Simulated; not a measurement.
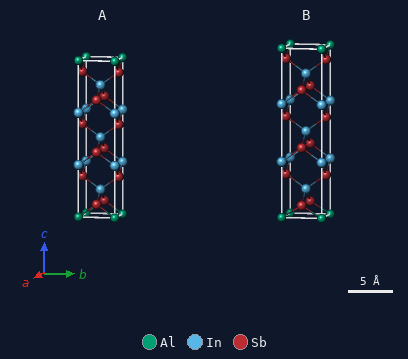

Two geometries of solid AlIn5Sb6 (a generated structure, set up in P-4m2) (coarse preliminary run), drawn at one scale. One is the start of a relaxation, the other its converged end. The picture is a ball-and-stick view of the cell of the calculation, seen slightly off an axis.

The calculation used DFT PBE, scalar-relativistic, plane waves, PAW. Set-up: plane-wave cutoff 420 eV; k-point mesh 4 × 4 × 1; occupations gaussian; smearing width 0.1 eV; no spin polarisation; cell and atoms relaxed; force threshold 0.04 eV/Å; at most 70 steps.

Which one is relaxed?

Answer. Structure B is the relaxed one. After 4 accepted moves (5 points after the start) the energy has fallen by 5.246 eV per cell of the calculation. The largest force component goes from 1.7 to 0.026 eV/Å. The pressure goes from 20.46 to 0.12 GPa. At 1 point the geometry stayed and the basis and grid were re-selected for the new cell (energy shift of 44.6 meV per cell of the calculation at most each time). The largest moves relative to the cell, 0.19 Å, are those of Sb atoms. By element the largest moves are Sb 0.19 Å, In 0.14 Å. Al stays in place. The volume changes by +31.4 %, with a = b 4.241 → 4.677 Å (+10.3 %), c 17.995 → 19.444 Å (+8.1 %). Among the contacts that change: In–Sb 2.597 → 2.865 Å, Al–Sb 2.597 → 2.740 Å. Among the angles between lasting bonds that change: Sb–Al–Sb 109.5° → 117.2°, Al–Sb–Al 109.5° → 117.2°, Sb–Al–Sb 109.5° → 105.8°. The space group stays P-4m2 (No. 115). Cost: 3 min on 1 thread of Intel(R) Xeon(R) Processor @ 2.50GHz (Skylake/Cascade Lake), on a shared host, peak memory 0.73 GiB.

Limits of the set-up: the k-point mesh is coarse for a cell with partly filled bands.
